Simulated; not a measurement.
**Molecular dynamics of Cd2SeS (part 1 of 2)**

The run: molecular dynamics of Cd2SeS (P-4m2, 16 atoms in the cell). Method and program: DFT, r2SCAN, plane waves, PAW.

The structure was built on a prototype by a generator; it need not be a known phase. The run did not end well. The geometry comes from this level: r2SCAN. It belongs to a series of runs on one base structure; here: NVT, Langevin thermostat at 300 K. Figures and captions count atoms from 1; the log counts them from 0 in places.

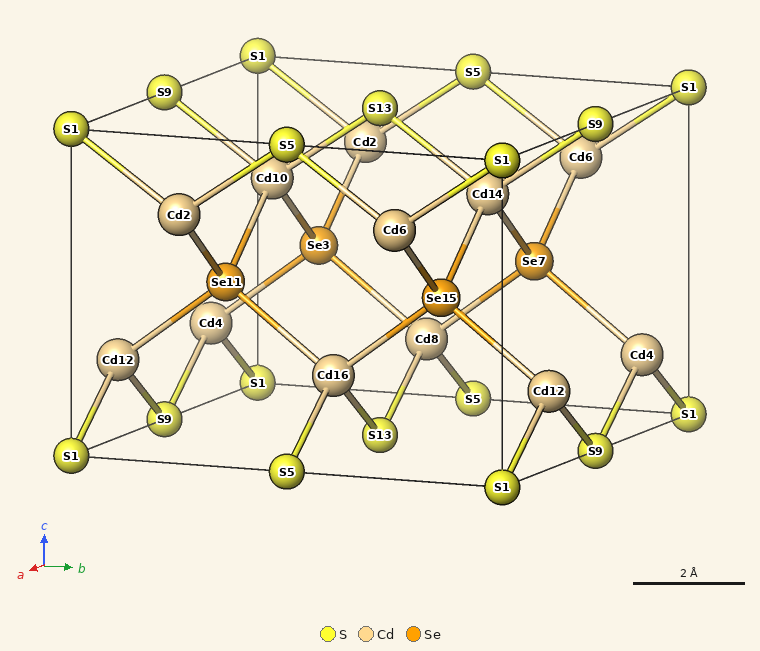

*The structure as given in the input (ball-and-stick view of the cell of the calculation, seen slightly off an axis; atoms are numbered from 1 in the order of the input). An atom can appear more than once, as a periodic image.*

## Input
```yaml
crystal:
  lattice:
    - [8.4954953613, 0.0, 0.0]
    - [0.0, 8.4954953613, 0.0]
    - [0.0, 0.0, 6.0010680162]
  atoms:
    - { symbol: S, position: [0.0, 0.0, 0.0] }
    - { symbol: Cd, position: [0.0, 0.25, 0.7619663852] }
    - { symbol: Se, position: [0.25, 0.25, 0.5] }
    - { symbol: Cd, position: [0.25, 0.0, 0.2380336148] }
    - { symbol: S, position: [0.0, 0.5, 0.0] }
    - { symbol: Cd, position: [0.0, 0.75, 0.7619663852] }
    - { symbol: Se, position: [0.25, 0.75, 0.5] }
    - { symbol: Cd, position: [0.25, 0.5, 0.2380336148] }
    - { symbol: S, position: [0.5, 0.0, 0.0] }
    - { symbol: Cd, position: [0.5, 0.25, 0.7619663852] }
    - { symbol: Se, position: [0.75, 0.25, 0.5] }
    - { symbol: Cd, position: [0.75, 0.0, 0.2380336148] }
    - { symbol: S, position: [0.5, 0.5, 0.0] }
    - { symbol: Cd, position: [0.5, 0.75, 0.7619663852] }
    - { symbol: Se, position: [0.75, 0.75, 0.5] }
    - { symbol: Cd, position: [0.75, 0.5, 0.2380336148] }
kpoints:
  mp_grid: { grid: [2, 2, 2] }
hamiltonian:
  xc: r2scan
scf:
  occupations: { method: fermi_dirac, width: 0.026 }
md:
  ensemble: nvt_langevin
  temperature: 300
  timestep: 2.0
  n_steps: 20
  initial_velocities: maxwell_boltzmann
  seed: 4552
```

Run on 4 threads of Intel Xeon @ 2.50GHz (Skylake/Cascade Lake), 189 GiB of memory available, shared host.

Launched with:
```bash
dft run input.yaml --threads 4 --pin off --max-ram 3686MiB --backend cpu --events-out ev --progress --plain --runs-dir out
```

## What the program printed
```
Warning: md: disabling space-group detection — thermal motion breaks the input geometry's symmetry, so no spatial operation reduces the k-mesh or symmetrises the density; time reversal is kept, so that k and −k are solved as one point where they differ and the mesh holds both, and exact exchange and, on two spinor components, a DFT+U term hold to it where the run has them: on two components no moment then forms, and a state that bears one, which a typed moment (crystal.atoms[].spin; refused beside efield: under a hybrid functional) reaches, can lie lower, under hf by electronvolts; crystal.symmetry.detect: false (a key that needs symmetry detection or time reversal refuses this as the deck is read) with time_reversal: false beside it drops time reversal too
Engine: dft, x86_64-unknown-linux-gnu
Pseudopotentials: kind: paw
Pseudopotential: S, paw, valence charge 6, recommended cutoff 500 eV (meta_gga), S.paw
Pseudopotential: Cd, paw, valence charge 20, recommended cutoff 500 eV (meta_gga), Cd.paw
Pseudopotential: Se, paw, valence charge 16, recommended cutoff 500 eV (meta_gga), Se.paw
Functional definition: r2SCAN
  parameter k0 = 0.174
  parameter k1 = 0.065
  parameter a1 = 4.9479
  exchange = r2scan_x(k0 = k0, k1 = k1, a1 = a1)
  correlation = r2scan_c
Crystal: 16 atoms, lattice volume = 433.118 Å³
Basis set: ecut = 500 eV, 10921 PW (Γ), exchange–correlation on 256×256×180 points (64 copies of the dense FFT grid, shifted against one another)
Bands: 149, of which v1, the nominal top of the filled ones, is band 124 counted from 1 (123 counted from 0)
Symmetry: 1 space group operations
k-points: 8
Non-local potential: S, projectors of the file, l = 0: 2, l = 1: 2, l = 2: 2
Non-local potential: Cd, projectors of the file, l = 0: 3, l = 1: 2, l = 2: 2, l = 3: 1
Non-local potential: Se, projectors of the file, l = 0: 2, l = 1: 2, l = 2: 3, l = 3: 1
PAW form: soft (Blöchl's): semilocal exchange-correlation on the pseudo side does not see the compensation charge
PAW frozen core: S, regenerated for the run's functional (the file was generated under x = pbe(κ = 0.804, μ = 0.2195149727645171), c = pbe(β = 0.06672455060314922))
PAW frozen core: Cd, regenerated for the run's functional (the file was generated under x = pbe(κ = 0.804, μ = 0.2195149727645171), c = pbe(β = 0.06672455060314922))
PAW frozen core: Se, regenerated for the run's functional (the file was generated under x = pbe(κ = 0.804, μ = 0.2195149727645171), c = pbe(β = 0.06672455060314922))
PAW one-centre angular grid: S, 302 points (default); XC on 160 Gauss nodes
PAW one-centre angular grid: Cd, 590 points (default); XC on 160 Gauss nodes
PAW one-centre angular grid: Se, 590 points (default); XC on 160 Gauss nodes
Initial density: superposition of atomic densities (neutral atoms: chi_scale 0, normalization atom), corrected by the library's trained network
Initial wavefunctions: pseudopotential atomic-orbital guess
Functional: x = r2scan, c = r2scan; τ floored in thin density (d = 2e-4 eV/Å³)
SCF iter   1: F=—  HF=-91693.502156 eV  |F-HF|=—  |Δ(HF+E_count)|=         —  Δρ=5.73e-3  dr2=9.19e-2  dr2_τ=1.26e-1  ethr=1.77e-3  ⟨swp⟩=6.0  Hψ=4173  notcnv=0  defer=11
preconditioner: auto → Resta (q_TF=auto, 2.486 Å⁻¹)  ε∞=4.1  [insulator: Δε(μ)=1.236 eV  Ē_g=12.240 eV  σ=0.026 eV  W_gap=1.00  n_scr=112 (ndim 8)  ℏωp=21.4 eV  f_vac=0.176  D(μ)=0.00/eV (n_scr^D=0)  ε∞_Penn≈4.1]
SCF iter   2: F=—  HF=-91693.570880 eV  |F-HF|=—  |Δ(HF+E_count)|=   6.87e-2  Δρ=3.22e-3  dr2=2.35e-2  dr2_τ=4.05e-3  ethr=3.71e-5  ⟨swp⟩=2.6  Hψ=2179  notcnv=0  defer=148
SCF iter   3: F=—  HF=-91693.579015 eV  |F-HF|=—  |Δ(HF+E_count)|=   8.13e-3  Δρ=9.20e-4  dr2=2.96e-3  dr2_τ=2.29e-4  ethr=9.46e-6  ⟨swp⟩=2.0  Hψ=1274  notcnv=0  defer=108
automatic band count: iteration 3 solves 144 bands in place of 149: the levels show a gap, and the empty bands left out lie too high to hold charge; the band table lists the bands solved (type scf.n_extra_bands for more)
SCF iter   4: F=—  HF=-91693.579959 eV  |F-HF|=—  |Δ(HF+E_count)|=   9.44e-4  Δρ=1.92e-4  dr2=1.61e-4  dr2_τ=1.34e-5  ethr=1.19e-6  ⟨swp⟩=2.0  Hψ=1780  notcnv=0  defer=108
SCF iter   5: F=—  HF=-91693.579971 eV  |F-HF|=—  |Δ(HF+E_count)|=   1.23e-5  Δρ=7.84e-5  dr2=4.10e-5  dr2_τ=7.99e-7  ethr=6.49e-8  ⟨swp⟩=2.0  Hψ=1780  notcnv=0  defer=108
SCF iter   6: F=—  HF=-91693.579960 eV  |F-HF|=—  |Δ(HF+E_count)|=   1.07e-5  Δρ=2.67e-5  dr2=2.96e-6  dr2_τ=1.20e-7  ethr=1.65e-8  ⟨swp⟩=2.0  Hψ=1620  notcnv=0  defer=108
SCF iter   7: F=—  HF=-91693.580194 eV  |F-HF|=—  |Δ(HF+E_count)|=   2.34e-4  Δρ=8.49e-6  dr2=3.70e-7  dr2_τ=2.02e-8  ethr=1.19e-9  ⟨swp⟩=2.0  Hψ=1960  notcnv=0  defer=108
SCF iter   8: F=-91693.580194 eV  HF=-91693.580194 eV  |F-HF|=4.26e-9  |Δ(HF+E_count)|=   2.05e-7  Δρ=1.70e-6  dr2=9.63e-9  dr2_τ=1.15e-9  ethr=6.45e-12  ⟨swp⟩=3.0  Hψ=4068  notcnv=0
SCF 1 converged in 8 iterations: F = -91693.580194 eV  dr2 = 9.63e-9
  greatest PAW one-centre occupation: 1.002 electrons in one spin orbital (limit 2), on the Cd atom at site 7 (counted from 0), in its partial waves of l = 1
md step     0: t =     0.00 fs  T =   281.3 K  F+E_penalty+E_count = -91693.58019407 eV  E_kin = 0.581670 eV  (8 SCF iters)
Initial density: handed on by an earlier stage of this run
Initial wavefunctions: those handed on with the density
iter 1 solved again at ethr=5.31e-7 eV; its pass at ethr=3.10e-3 eV (dr2=1.32e-3 eV) is discarded
SCF iter   1: F=—  HF=-91693.564935 eV  |F-HF|=—  |Δ(HF+E_count)|=         —  Δρ=6.97e-4  dr2=1.81e-3  dr2_τ=2.55e-2  ethr=5.31e-7  ⟨swp⟩=2.5  Hψ=5477  notcnv=0
automatic band count: iteration 1 solves 144 bands in place of 149: the levels show a gap, and the empty bands left out lie too high to hold charge; the band table lists the bands solved (type scf.n_extra_bands for more)
preconditioner: auto → Resta (q_TF=auto, 2.486 Å⁻¹)  ε∞=4.3  [insulator: Δε(μ)=1.225 eV  Ē_g=11.744 eV  σ=0.026 eV  W_gap=1.00  n_scr=112 (ndim 8)  ℏωp=21.4 eV  f_vac=0.175  D(μ)=0.00/eV (n_scr^D=0)  ε∞_Penn≈4.3]
SCF iter   2: F=—  HF=-91693.577021 eV  |F-HF|=—  |Δ(HF+E_count)|=   1.21e-2  Δρ=3.14e-4  dr2=2.65e-4  dr2_τ=2.58e-5  ethr=5.31e-7  ⟨swp⟩=2.0  Hψ=2296  notcnv=0
SCF iter   3: F=—  HF=-91693.577022 eV  |F-HF|=—  |Δ(HF+E_count)|=   6.81e-7  Δρ=1.18e-4  dr2=4.66e-5  dr2_τ=4.06e-6  ethr=1.07e-7  ⟨swp⟩=2.0  Hψ=1888  notcnv=0
SCF iter   4: F=—  HF=-91693.577043 eV  |F-HF|=—  |Δ(HF+E_count)|=   2.10e-5  Δρ=3.05e-5  dr2=5.52e-6  dr2_τ=1.97e-7  ethr=1.88e-8  ⟨swp⟩=2.0  Hψ=1888  notcnv=0
SCF iter   5: F=—  HF=-91693.577317 eV  |F-HF|=—  |Δ(HF+E_count)|=   2.74e-4  Δρ=1.06e-5  dr2=6.48e-7  dr2_τ=2.30e-8  ethr=2.23e-9  ⟨swp⟩=2.0  Hψ=1888  notcnv=0
SCF iter   6: F=—  HF=-91693.577317 eV  |F-HF|=—  |Δ(HF+E_count)|=   3.55e-8  Δρ=4.61e-6  dr2=9.83e-8  dr2_τ=1.94e-9  ethr=2.61e-10  ⟨swp⟩=2.0  Hψ=1888  notcnv=0
SCF iter   7: F=-91693.577317 eV  HF=-91693.577317 eV  |F-HF|=2.90e-9  |Δ(HF+E_count)|=   6.36e-8  Δρ=1.06e-6  dr2=6.89e-9  dr2_τ=2.50e-10  ethr=6.45e-12  ⟨swp⟩=4.0  Hψ=3756  notcnv=0
SCF 2 converged in 7 iterations: F = -91693.577317 eV  dr2 = 6.89e-9
  greatest PAW one-centre occupation: 1.002 electrons in one spin orbital (limit 2), on the Cd atom at site 5 (counted from 0), in its partial waves of l = 1
md step     1: t =     2.00 fs  T =   307.9 K  F+E_penalty+E_count = -91693.57731713 eV  E_kin = 0.636697 eV  (7 SCF iters)
[... from here on the SCF iterations and repeated set-up lines of each step are left out, up to the last step ...]
SCF 3 converged in 7 iterations: F = -91693.568386 eV  dr2 = 7.06e-9
md step     2: t =     4.00 fs  T =   310.1 K  F+E_penalty+E_count = -91693.56838599 eV  E_kin = 0.641266 eV  (7 SCF iters)
SCF 4 converged in 7 iterations: F = -91693.553582 eV  dr2 = 7.06e-9
md step     3: t =     6.00 fs  T =   314.4 K  F+E_penalty+E_count = -91693.55358167 eV  E_kin = 0.650232 eV  (7 SCF iters)
SCF 5 converged in 7 iterations: F = -91693.534394 eV  dr2 = 6.79e-9
md step     4: t =     8.00 fs  T =   263.2 K  F+E_penalty+E_count = -91693.53439439 eV  E_kin = 0.544324 eV  (7 SCF iters)
SCF 6 converged in 5 iterations: F = -91693.512416 eV  dr2 = 6.76e-9
md step     5: t =    10.00 fs  T =   254.5 K  F+E_penalty+E_count = -91693.51241574 eV  E_kin = 0.526244 eV  (5 SCF iters)
SCF 7 converged in 5 iterations: F = -91693.487400 eV  dr2 = 8.47e-9
md step     6: t =    12.00 fs  T =   236.0 K  F+E_penalty+E_count = -91693.48739980 eV  E_kin = 0.488014 eV  (5 SCF iters)
SCF 8 converged in 5 iterations: F = -91693.459198 eV  dr2 = 1.04e-8
md step     7: t =    14.00 fs  T =   219.3 K  F+E_penalty+E_count = -91693.45919821 eV  E_kin = 0.453556 eV  (5 SCF iters)
SCF 9 converged in 5 iterations: F = -91693.428131 eV  dr2 = 4.85e-9
md step     8: t =    16.00 fs  T =   209.8 K  F+E_penalty+E_count = -91693.42813115 eV  E_kin = 0.433832 eV  (5 SCF iters)
SCF 10 converged in 5 iterations: F = -91693.395852 eV  dr2 = 3.96e-9
md step     9: t =    18.00 fs  T =   202.3 K  F+E_penalty+E_count = -91693.39585227 eV  E_kin = 0.418425 eV  (5 SCF iters)
SCF 11 converged in 7 iterations: F = -91693.363216 eV  dr2 = 5.06e-9
md step    10: t =    20.00 fs  T =   198.2 K  F+E_penalty+E_count = -91693.36321596 eV  E_kin = 0.409920 eV  (7 SCF iters)
SCF 12 converged in 5 iterations: F = -91693.331025 eV  dr2 = 8.01e-9
md step    11: t =    22.00 fs  T =   193.3 K  F+E_penalty+E_count = -91693.33102511 eV  E_kin = 0.399867 eV  (5 SCF iters)
SCF 13 converged in 5 iterations: F = -91693.302639 eV  dr2 = 1.23e-8
md step    12: t =    24.00 fs  T =   189.2 K  F+E_penalty+E_count = -91693.30263937 eV  E_kin = 0.391348 eV  (5 SCF iters)
SCF 14 converged in 5 iterations: F = -91693.279330 eV  dr2 = 5.49e-9
md step    13: t =    26.00 fs  T =   179.1 K  F+E_penalty+E_count = -91693.27933019 eV  E_kin = 0.370412 eV  (5 SCF iters)
SCF 15 converged in 5 iterations: F = -91693.259161 eV  dr2 = 6.54e-9
md step    14: t =    28.00 fs  T =   170.6 K  F+E_penalty+E_count = -91693.25916086 eV  E_kin = 0.352737 eV  (5 SCF iters)
SCF 16 converged in 5 iterations: F = -91693.241639 eV  dr2 = 6.88e-9
md step    15: t =    30.00 fs  T =   171.9 K  F+E_penalty+E_count = -91693.24163869 eV  E_kin = 0.355462 eV  (5 SCF iters)
SCF 17 converged in 5 iterations: F = -91693.228125 eV  dr2 = 4.52e-9
md step    16: t =    32.00 fs  T =   146.7 K  F+E_penalty+E_count = -91693.22812506 eV  E_kin = 0.303373 eV  (5 SCF iters)
SCF iter   1: F=—  HF=-91693.218142 eV  |F-HF|=—  |Δ(HF+E_count)|=         —  Δρ=9.11e-5  dr2=3.41e-5  dr2_τ=4.71e-4  ethr=1.22e-7  ⟨swp⟩=3.6  Hψ=3365  notcnv=0  defer=107
automatic band count: iteration 1 solves 144 bands in place of 149: the levels show a gap, and the empty bands left out lie too high to hold charge; the band table lists the bands solved (type scf.n_extra_bands for more)
preconditioner: auto → Resta (q_TF=auto, 2.486 Å⁻¹)  ε∞=4.3  [insulator: Δε(μ)=1.186 eV  Ē_g=11.747 eV  σ=0.026 eV  W_gap=1.00  n_scr=112 (ndim 8)  ℏωp=21.4 eV  f_vac=0.176  D(μ)=0.00/eV (n_scr^D=0)  ε∞_Penn≈4.3]
SCF iter   2: F=—  HF=-91693.218303 eV  |F-HF|=—  |Δ(HF+E_count)|=   1.61e-4  Δρ=3.49e-5  dr2=3.07e-6  dr2_τ=3.49e-7  ethr=1.38e-8  ⟨swp⟩=2.0  Hψ=2312  notcnv=0  defer=107
SCF iter   3: F=—  HF=-91693.218593 eV  |F-HF|=—  |Δ(HF+E_count)|=   2.90e-4  Δρ=1.33e-5  dr2=5.33e-7  dr2_τ=5.20e-8  ethr=1.24e-9  ⟨swp⟩=2.0  Hψ=2029  notcnv=0  defer=107
SCF iter   4: F=—  HF=-91693.218593 eV  |F-HF|=—  |Δ(HF+E_count)|=   2.80e-7  Δρ=3.04e-6  dr2=6.05e-8  dr2_τ=1.82e-9  ethr=2.15e-10  ⟨swp⟩=2.0  Hψ=1765  notcnv=0  defer=107
SCF iter   5: F=-91693.218593 eV  HF=-91693.218593 eV  |F-HF|=7.86e-10  |Δ(HF+E_count)|=   1.83e-8  Δρ=8.50e-7  dr2=4.45e-9  dr2_τ=1.32e-10  ethr=6.45e-12  ⟨swp⟩=4.0  Hψ=3736  notcnv=0
SCF 18 converged in 5 iterations: F = -91693.218593 eV  dr2 = 4.45e-9
md step    17: t =    34.00 fs  T =   135.8 K  F+E_penalty+E_count = -91693.21859347 eV  E_kin = 0.280910 eV  (5 SCF iters)
```

Timing: the r2SCAN dynamics run behind this (16 atoms in its input) was stopped at its time limit after 7.6 min of wall time on 4 threads of Intel Xeon at 2.5 GHz (Skylake/Cascade Lake). The machine was shared, so the time is rough. The program was a development build.
